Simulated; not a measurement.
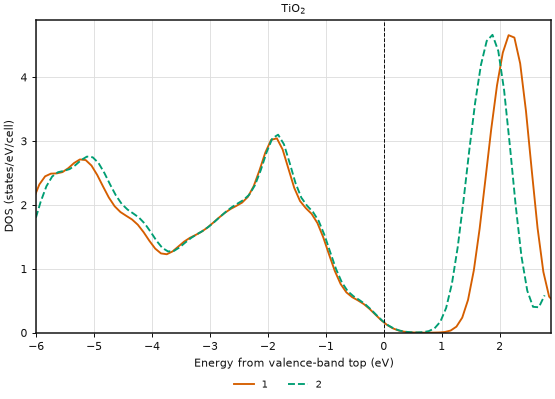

Total densities of states of TiO2 (fluorite type before straining), space group Immm, 3 atoms in the primitive cell, relaxed with r2SCAN, then under +1.5 % shear xy strain (a = 3.39 Å, b = 3.39 Å, c = 3.42 Å, α = 59.75°, β = 59.75°, γ = 59.50°), by two methods on the same cell. The DOS curves are built from the levels of the k mesh with Gaussians 0.55 eV wide, which also blur the band edges; ripples of that width can come from the mesh. Each is counted from its own valence-band top.

Which curve is which? The methods: r2SCAN, PBE.

Answer. 1 is r2SCAN; 2 is PBE. r2SCAN gives a gap of 1.51 eV and PBE gives a gap of 1.14 eV.

Settings. r2SCAN: built-in PAW set, no spin polarisation, no spin-orbit coupling, 10×10×10 k mesh, 500 eV cutoff, fixed occupations. PBE: built-in PAW set, no spin polarisation, no spin-orbit coupling, 10×10×10 k mesh, 420 eV cutoff, Fermi-Dirac smearing of 0.02 eV.

Gaps are the smallest over all k points computed. The cell is at 6 GPa in PBE and 0 GPa in r2SCAN. LDA, GGA and most meta-GGA functionals understate gaps. The cell was built by a generator and needn't be a form met in nature. r2SCAN: the PAW data sets were made with another functional.

Wall time of the runs with 3 atoms in the input: PBE single point, 1.5 s; r2SCAN single point, 4 s. They ran on 4 threads of Arm Neoverse V2. Launch command: `dft run input.yaml --threads 4 --pin off --max-ram 4608MiB --backend cpu --events-out ev --progress --plain --runs-dir out`. The times give a sense of scale, and aren't a controlled comparison. The hosts were shared, and the program was a development build.
